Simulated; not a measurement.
Consider SiO$_{2}$.

Input

```
crystal:
  lattice:
    - [4.1942600041, 0.0, 0.0]
    - [0.0, 4.1942600041, 0.0]
    - [0.0, 0.0, 2.6785778907]
  atoms:
    - { symbol: Si, position: [0.0, 0.0, 0.0] }
    - { symbol: Si, position: [0.5, 0.5, 0.5] }
    - { symbol: O, position: [0.306052171, 0.306052171, 0.0] }
    - { symbol: O, position: [0.193947829, 0.806052171, 0.5] }
    - { symbol: O, position: [0.806052171, 0.193947829, 0.5] }
    - { symbol: O, position: [0.693947829, 0.693947829, 0.0] }
kpoints:
  mp_grid: { grid: [6, 6, 8] }
hamiltonian:
  xc: r2scan
  dispersion: rvv10
scf:
  occupations: { method: fermi_dirac, width: 0.03 }
relax:
  f_tol: 0.01
  cell: {}
  max_steps: 120
output:
  write_density: true
  write_potential: true
  elf: true
  volumetric_format: npy
```

Command:

```sh
dft run input.yaml --threads 2 --pin off --max-ram 29491MiB --backend cpu --events-out ev --progress --plain --runs-dir out
```

Below, planes, directions and counts refer to the conventional cell (a = 4.18 Å, b = 4.18 Å, c = 2.67 Å, α = 90.00°, β = 90.00°, γ = 90.00°).

The fields are those of the relaxed geometry.

Space group P4₂/mnm; started from the rutile prototype, which need not be the ambient phase.

The calculation used DFT, r2SCAN+rVV10, plane waves, PAW.

Predict the valence pseudo-density and electron localisation function between the atoms.

Si–O (1.81 Å): ρ is about 0.85 e/Å³ halfway; the ELF peaks at about 0.90 between the atoms.

Metal or insulator at this level of theory?

It is gapped, with a Kohn–Sham gap of 6.6 eV on the k-point mesh, an upper bound to the gap of this method.

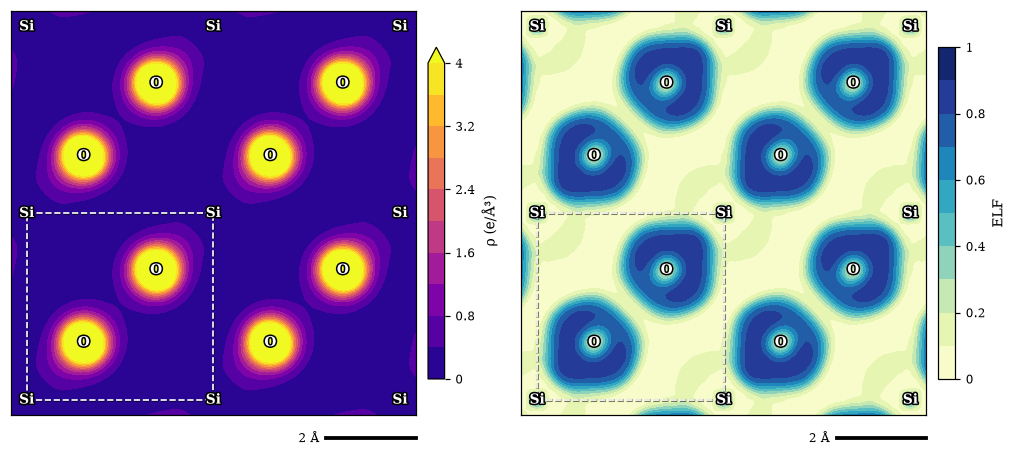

Computed valence pseudo-density and electron localisation function on the (001) plane of the conventional cell, in this order. 

Core electrons are frozen (PAW), and the valence fields are smoothed inside the atomic spheres.

The r2SCAN+rVV10 relaxation behind this (6 atoms in its input) needed 22 s of wall time on 2 threads of AMD EPYC 7R13 (Zen 3), with a peak memory of 0.67 GiB. The host was shared with other jobs. The program was a development build.
